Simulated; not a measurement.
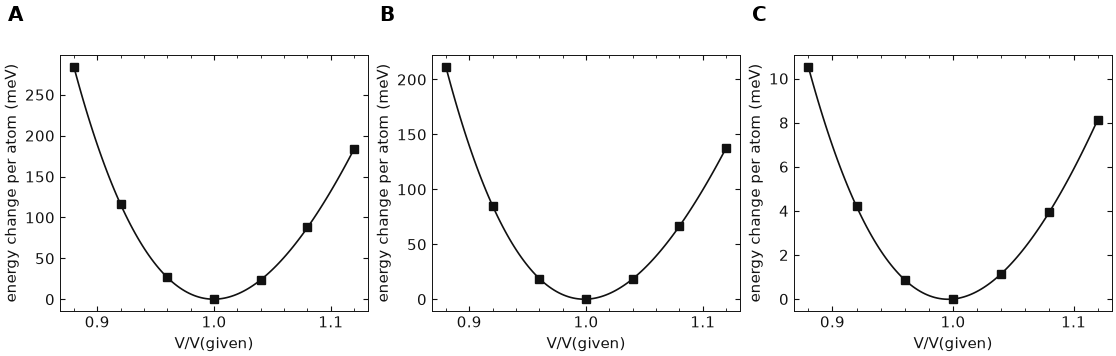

Each panel shows the energy change per atom against V/V(given) for one of these solids: Na, Pm-3m (No. 221), 41.5 Å³/atom; Re, Fm-3m (No. 225), 15.6 Å³/atom; Ru, P6/mmm (No. 191), 14.8 Å³/atom.

Calculation: plane-wave DFT, scalar-relativistic PAW made under PBE with cores redone for the functional, no dispersion; the given relaxed cell is scaled uniformly, energy at zero smearing counts from the unscaled cell, pressure at the given Fermi-Dirac smearing is positive in compression. Level: BLYP, no spin polarisation.

**Which panel belongs to which solid?**

A is Re (energy change per atom from 0 meV to 284 meV, V0 15.58 Å³/atom, B0 322 GPa); B is Ru (energy change per atom from 0 meV to 211 meV, V0 14.78 Å³/atom, B0 253 GPa); C is Na (energy change per atom from 0.00 meV to 10.53 meV, V0 41.36 Å³/atom, B0 4.93 GPa).

Cost: 21 timed runs behind this (BLYP equation of state) took 0.4 to 4.3 s of wall time each (median 0.61 s), on 2 threads of Intel Xeon 6975P-C (Granite Rapids) or Intel Xeon Platinum 8488C (Sapphire Rapids). The hosts were shared with other jobs. The program was a development build.
